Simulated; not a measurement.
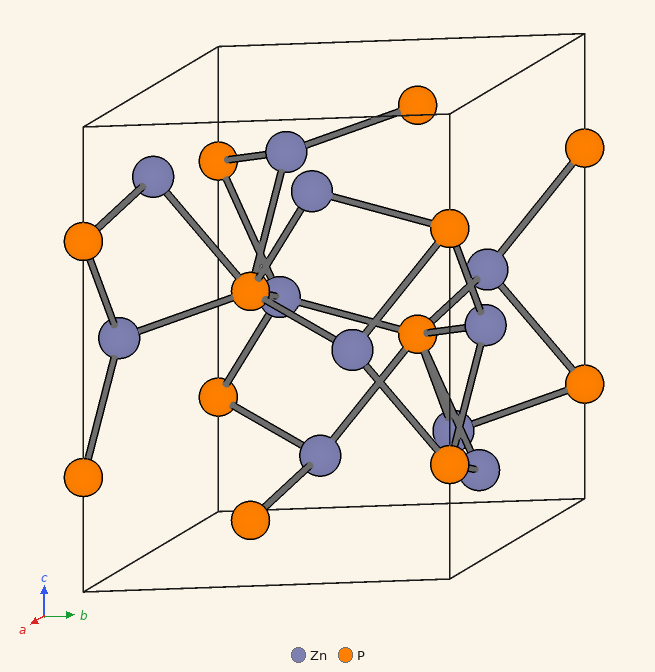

The figure gives a ball-and-stick picture of the atoms, viewed slightly off an axis. The wireframe shows the conventional unit cell. Cell: a = 6.21 Å, b = 6.21 Å, c = 8.02 Å, α = 90.00°, β = 90.00°, γ = 120.00°.

The structure was taken from a structure type filled with these elements by a generator (whether the compound takes this form wasn't checked). Earlier steps of the study may have refined or changed the cell and positions. An electronic-structure calculation with the program was run on it.

Q: Characterise what is shown.

A: The solid is Zn₃P₂. Its lattice is rhombohedral (trigonal R), its space group R32 (No. 155). The cell comprises 3 formula units: 9 Zn, 6 P. Zn is linked to four P in a distorted tetrahedral arrangement at about 2.4 to 2.6 Å. Each P has six Zn at about 2.4 to 2.6 Å. The bonds build a three-dimensional framework.

Setup: unnamed code, DFT PBE, scalar-relativistic, plane waves, PAW; E_cut = 420 eV, k-points about 0.12 Å⁻¹ apart, Gaussian smearing of 0.1 eV, no spin polarisation.

Q: Classify it as metallic or gapped, with the value.

A: No gap: in this calculation bands cross the Fermi level.

Q: State the Bader charges by element.

A: Zn +0.57 e; P -0.85 e.

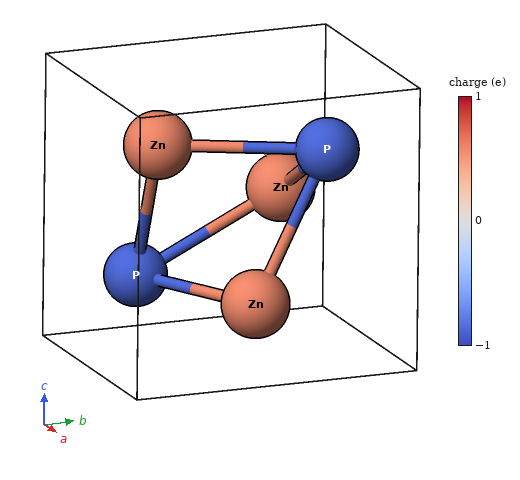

The atoms coloured by those charges. The run's cell of 5 atoms is drawn, so axes and origin can differ from the first picture.

Q: Is the structure relaxed at this level of theory?

A: Yes. All forces vanish to within 0.01 eV/Å. The pressure is 0.0 GPa, close to zero.

Time and hardware: the PBE single point behind this (5 atoms in its input) took 3.5 min of wall time on one thread of Intel Xeon Platinum 8259CL (Skylake/Cascade Lake), with a peak memory of 0.95 GiB. The command was `dft run input.yaml --threads 1 --pin off --max-ram 2560MiB --backend cpu --events-out ev --progress --plain --runs-dir out`. The host was shared, and the program was a development build.
